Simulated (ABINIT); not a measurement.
# Ga (Pm-3m) in ABINIT: notebook

One crystal, Ga, is run at these levels: PBEsol, RPBE, BLYP, AM05, r2SCAN; tasks: single point.

Program: ABINIT 10.8.3 (patched build). These are calculated values, not measurements. Logs are shortened: lines on timing, memory, paths and dates and some standing lists are left out, and cuts for length are marked. The log counts tension as positive stress, the text compression.

## (1) The crystal as given

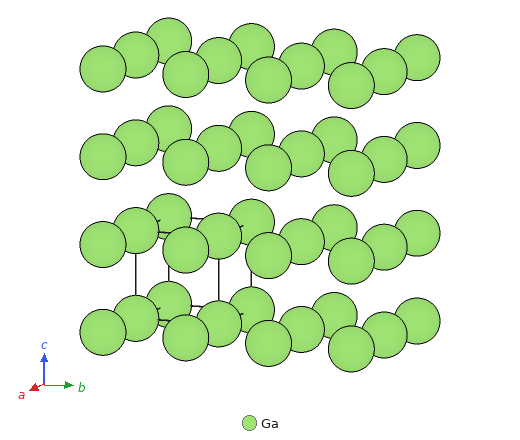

The structure, seen slightly off an axis (gallium green).

The cell was built by a generator and needn't be a form met in nature.

## (2) Single point, PBEsol

File run.abi:

```
# Pseudopotentials
pp_dirpath "./"
pseudos "Ga.GGA_PBE-JTH.xml"

# Structure
acell 3*1.0
rprim
     5.1334032230     0.0000000000     0.0000000000
     0.0000000000     5.1334032230     0.0000000000
     0.0000000000     0.0000000000     5.1334032230
ntypat 1
znucl 31
natom 1
typat 1
xred
     0.0000000000     0.0000000000     0.0000000000

# Plane-wave basis
ecut 544.227725 eV
pawecutdg 40.0
pawxcdev 0

# k points
kptopt 1
ngkpt 10 10 10
nshiftk 1
shiftk 0.0 0.0 0.0

# Exchange and correlation
ixc -116133

# Bands and occupations
nband 11
occopt 3
tsmear 0.05 eV

# SCF cycle
nstep 100
tolvrs 1.0e-9

# Output
iomode 3
prtwf 0
prteig 0
prtebands 0
enunit 1
prtden 1
prtvha 1
prtvclmb 1
prtpot 1
```

Potentials or basis: JTH PAW PBE v2.0.

Run with:

```bash
$ abinit run.abi > log 2>&1
```

run.abo:

```text
.Version 10.8.3 of ABINIT
 Symmetries : space group Pm -3 m (#221); Bravais cP (primitive cubic)
================================================================================
 Values of the parameters that define the memory need of the present run
     intxc =       0    ionmov =       0      iscf =      17    lmnmax =      18
     lnmax =       6     mgfft =      24  mpssoang =       3    mqgrid =    3001
     natom =       1  nloc_mem =       2    nspden =       1   nspinor =       1
    nsppol =       1      nsym =      48    n1xccc =       1    ntypat =       1
    occopt =       3   xclevel =       2
       mpw =         588          nfft =       13824          nkpt =          56
 PAW method is used; the additional fine FFT grid is defined by:
   mgfftf=        30    nfftf =     27000
================================================================================
================================================================================

--------------------------------------------------------------------------------
------------- Echo of variables that govern the present computation ------------
--------------------------------------------------------------------------------
 -outvars: echo values of preprocessed input variables --------
            acell      1.0000000000E+00  1.0000000000E+00  1.0000000000E+00 Bohr
              amu      6.97230000E+01
             ecut      2.00000000E+01 Hartree
           enunit           1
                       outvar_i_n : Printing only first  50 k-points.
              ixc     -116133
                       outvar_i_n : Printing only first  50 k-points.
         kptrlatt       10    0    0      0   10    0      0    0   10
          kptrlen      5.13340322E+01
            natom           1
            nband          11
            ngfft          24      24      24
          ngfftdg          30      30      30
             nkpt          56
            nstep         100
             nsym          48
           ntypat           1
                       prtocc : prtvol=0, do not print more k-points.
           occopt           3
        pawecutdg      4.00000000E+01 Hartree
         pawxcdev           0
        prtebands           0
           prteig           0
           prtpot           1
         prtvclmb           1
           prtvha           1
            prtwf           0
            rprim      5.1334032230E+00  0.0000000000E+00  0.0000000000E+00
                       0.0000000000E+00  5.1334032230E+00  0.0000000000E+00
                       0.0000000000E+00  0.0000000000E+00  5.1334032230E+00
          spgroup         221
           tolvrs      1.00000000E-09
           tsmear      1.83746611E-03 Hartree
            typat      1
           useylm           1
                       outvars : Printing only first  50 k-points.
            znucl       31.00000

================================================================================

 chkinp: Checking input parameters for consistency.

================================================================================
== DATASET  1 ==================================================================

--- !DatasetInfo
iteration_state: {dtset: 1, }
dimensions: {natom: 1, nkpt: 56, mband: 11, nsppol: 1, nspinor: 1, nspden: 1, mpw: 588, }
cutoff_energies: {ecut:  20.0, pawecutdg:  40.0, }
electrons: {nelect:   1.30000000E+01, charge:   0.00000000E+00, occopt:   3.00000000E+00, tsmear:   1.83746611E-03, }
meta: {optdriver: 0, ionmov: 0, optcell: 0, iscf: 17, paral_kgb: 0, }
...

 Real(R)+Recip(G) space primitive vectors, cartesian coordinates (Bohr,Bohr^-1):
 R(1)=  5.1334032  0.0000000  0.0000000  G(1)=  0.1948025  0.0000000  0.0000000
 R(2)=  0.0000000  5.1334032  0.0000000  G(2)=  0.0000000  0.1948025  0.0000000
 R(3)=  0.0000000  0.0000000  5.1334032  G(3)=  0.0000000  0.0000000  0.1948025
 Unit cell volume ucvol=  1.3527456E+02 bohr^3
 Angles (23,13,12)=  9.00000000E+01  9.00000000E+01  9.00000000E+01 degrees

 Coarse grid specifications (used for wave-functions):

 getcut: wavevector=  0.0000  0.0000  0.0000  ngfft=  24  24  24
         ecut(hartree)=     20.000   => boxcut(ratio)=   2.32234

 getcut : COMMENT -
  Note that boxcut > 2.2 ; recall that boxcut=Gcut(box)/Gcut(sphere) = 2
  is sufficient for exact treatment of convolution.
  Such a large boxcut is a waste : you could raise ecut
  e.g. ecut=   26.966308 Hartrees makes boxcut=2

 Fine grid specifications (used for densities):

 getcut: wavevector=  0.0000  0.0000  0.0000  ngfft=  30  30  30
         ecut(hartree)=     40.000   => boxcut(ratio)=   2.05268

--- Pseudopotential description ------------------------------------------------
- pspini: atom type   1  psp file is ./Ga.GGA_PBE-JTH.xml
 Pseudopotential format is: paw10
 basis_size (lnmax)=  6 (lmn_size= 18), orbitals=   0   0   1   1   2   2
 Spheres core radius: rc_sph= 2.10359248
 Shapefunction is BESSEL type: shapef(r,l)=aa(1,l)*jl(q(1,l)*r)+aa(2,l)*jl(q(2,l)*r)
 Radius for shape functions =  1.80829011
 Compensation charge density is not taken into account in XC energy/potential

   3.07034568E+02                                ecore*ucvol(ha*bohr**3)
--------------------------------------------------------------------------------

[... 7 lines left out ...]

     iter   Etot(hartree)      deltaE(h)  residm     nres2
 ETOT  1  -78.912757379536    -7.891E+01 1.790E+00 3.826E-01
 ETOT  2  -79.056927764364    -1.442E-01 4.905E-02 9.248E-03
 ETOT  3  -79.056796300804     1.315E-04 1.492E-03 1.573E-03
 ETOT  4  -79.056800806162    -4.505E-06 1.585E-04 1.055E-04
 ETOT  5  -79.056800619578     1.866E-07 1.812E-04 5.734E-05
 ETOT  6  -79.056800411521     2.081E-07 8.438E-05 2.383E-06
 ETOT  7  -79.056800403478     8.042E-09 8.034E-05 1.824E-08
 ETOT  8  -79.056800404896    -1.417E-09 7.509E-05 2.624E-09
 ETOT  9  -79.056800404895     8.669E-13 4.955E-05 4.540E-11

 At SCF step    9       nres2   =  4.54E-11 < tolvrs=  1.00E-09 =>converged.

 Cartesian components of stress tensor (hartree/bohr^3)
  sigma(1 1)=  1.01972373E-04  sigma(3 2)=  0.00000000E+00
  sigma(2 2)=  1.01972373E-04  sigma(3 1)=  0.00000000E+00
  sigma(3 3)=  1.01972373E-04  sigma(2 1)=  0.00000000E+00

--- !ResultsGS
iteration_state: {dtset: 1, }
comment   : Summary of ground state results
lattice_vectors:
- [  5.1334032,   0.0000000,   0.0000000, ]
- [  0.0000000,   5.1334032,   0.0000000, ]
- [  0.0000000,   0.0000000,   5.1334032, ]
lattice_lengths: [   5.13340,    5.13340,    5.13340, ]
lattice_angles: [ 90.000,  90.000,  90.000, ] # degrees, (23, 13, 12)
lattice_volume:   1.3527456E+02
convergence: {deltae:  8.669E-13, res2:  4.540E-11, residm:  4.955E-05, diffor: null, }
etotal    :  -7.90568004E+01
entropy   :   0.00000000E+00
fermie    :   1.72611177E-01
cartesian_stress_tensor: # hartree/bohr^3
- [  1.01972373E-04,   0.00000000E+00,   0.00000000E+00, ]
- [  0.00000000E+00,   1.01972373E-04,   0.00000000E+00, ]
- [  0.00000000E+00,   0.00000000E+00,   1.01972373E-04, ]
pressure_GPa:  -3.0001E+00
xred      :
- [  0.0000E+00,   0.0000E+00,   0.0000E+00, Ga]
cartesian_forces: # hartree/bohr
- [ -0.00000000E+00,  -0.00000000E+00,  -0.00000000E+00, ]
force_length_stats: {min:   0.00000000E+00, max:   0.00000000E+00, mean:   0.00000000E+00, }
...

 Integrated electronic density in atomic spheres:
 ------------------------------------------------
 Atom  Sphere_radius  Integrated_density
    1        2.10359         11.00926339

================================================================================

 ----iterations are completed or convergence reached----

 Mean square residual over all n,k,spin=   18.214E-08; max=  49.550E-06
 reduced coordinates (array xred) for    1 atoms
       0.000000000000      0.000000000000      0.000000000000
 rms dE/dt=  0.0000E+00; max dE/dt=  0.0000E+00; dE/dt below (all hartree)
    1       0.000000000000      0.000000000000      0.000000000000

 cartesian coordinates (angstrom) at end:
    1      0.00000000000000     0.00000000000000     0.00000000000000

 cartesian forces (hartree/bohr) at end:
    1     -0.00000000000000    -0.00000000000000    -0.00000000000000
 frms,max,avg= 0.0000000E+00 0.0000000E+00   0.000E+00  0.000E+00  0.000E+00 h/b

 cartesian forces (eV/Angstrom) at end:
    1     -0.00000000000000    -0.00000000000000    -0.00000000000000
 frms,max,avg= 0.0000000E+00 0.0000000E+00   0.000E+00  0.000E+00  0.000E+00 e/A
 length scales=  1.000000000000  1.000000000000  1.000000000000 bohr
              =  0.529177210544  0.529177210544  0.529177210544 angstroms
 Fermi (or HOMO) energy (eV) =   4.69699   Average Vxc (eV)=  -9.71332
 Eigenvalues (   eV  ) for nkpt=  56  k points:
 kpt#   1, nband= 11, wtk=  0.00100, kpt=  0.0000  0.0000  0.0000 (reduced coord)
 -10.34685  -10.34685   -9.82931   -9.82931   -9.82931   -5.88265   13.63188   13.63188
  13.63188   16.51066   16.51066
 prteigrs : prtvol=0 or 1, do not print more k-points.

--- !EnergyTerms
iteration_state     : {dtset: 1, }
comment             : Components of total free energy in Hartree
kinetic             :  4.88011913599954E+00
hartree             :  2.26368760306524E+01
xc                  : -1.59054156743297E+00
Ewald energy        : -4.67042284817835E+01
psp_core            :  2.26971400603724E+00
local_psp           : -6.04338409672137E+01
PAW spherical_terms : -1.14693818831793E-01
internal            : -7.90565956625728E+01
'-kT*entropy'       : -2.04470683574334E-04
total_energy        : -7.90568001332564E+01
total_energy_eV     : -2.15124512379736E+03
...

--- !EnergyTermsDC
iteration_state     : {dtset: 1, }
comment             : '"Double-counting" decomposition of free energy'
band_energy         : -3.63371638347888E+00
Ewald energy        : -4.67042284817835E+01
psp_core            :  2.26971400603724E+00
xc_dc               : -2.22081701852095E+01
PAW spherical_terms : -8.78019488977650E+00
internal            : -7.90565959342112E+01
'-kT*entropy'       : -2.04470683574334E-04
total_energy_dc     : -7.90568004048947E+01
total_energy_dc_eV  : -2.15124513118902E+03
...

--- !EnergyTermsWithPAWCore
iteration_state     : {dtset: 1, }
comment             : 'Components of total free energy, including PAW core contributions'
Total energy        : -1.94257894930465E+03
Total energy DC     : -1.94257894957629E+03
Total energy (eV)   : -5.28602661028407E+04
Total energy DC (eV): -5.28602661102324E+04
...

 Cartesian components of stress tensor (hartree/bohr^3)
  sigma(1 1)=  1.01972373E-04  sigma(3 2)=  0.00000000E+00
  sigma(2 2)=  1.01972373E-04  sigma(3 1)=  0.00000000E+00
  sigma(3 3)=  1.01972373E-04  sigma(2 1)=  0.00000000E+00

-Cartesian components of stress tensor (GPa)         [Pressure= -3.0001E+00 GPa]
- sigma(1 1)=  3.00013078E+00  sigma(3 2)=  0.00000000E+00
- sigma(2 2)=  3.00013078E+00  sigma(3 1)=  0.00000000E+00
- sigma(3 3)=  3.00013078E+00  sigma(2 1)=  0.00000000E+00

== END DATASET(S) ==============================================================
================================================================================

 -outvars: echo values of variables after computation  --------
            acell      1.0000000000E+00  1.0000000000E+00  1.0000000000E+00 Bohr
           etotal     -7.9056800405E+01
            fcart     -0.0000000000E+00 -0.0000000000E+00 -0.0000000000E+00
            rprim      5.1334032230E+00  0.0000000000E+00  0.0000000000E+00
                       0.0000000000E+00  5.1334032230E+00  0.0000000000E+00
                       0.0000000000E+00  0.0000000000E+00  5.1334032230E+00
           strten      1.0197237259E-04  1.0197237259E-04  1.0197237259E-04
                       0.0000000000E+00  0.0000000000E+00  0.0000000000E+00
 Calculation completed.
```

Run time: 10 s. Hardware: 1 thread of Arm Neoverse V1, shared host; peak memory 0.09 GiB.

Results:

| Property | Result |
| --- | --- |
| Free energy | -2151.2451 eV |
| Pressure | -3.0 GPa |
| Band gap on the k mesh | none (metal or under the smearing width) |
| Valence electrons inside the program's atomic spheres | Ga 11.01 (radii [1.1132] Å) |

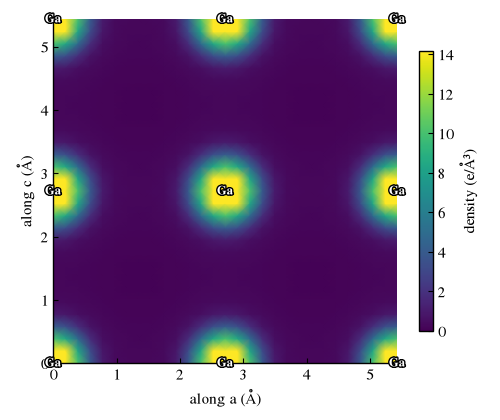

Electron density as the program wrote it (valence pseudo-density with compensation charges) in the ac plane at y = 0.000 (fractional), which holds Ga.

Caveat: the PAW data sets were made with another functional, which shifts forces and pressure a little.

(Part 1 of 2 ends here.)
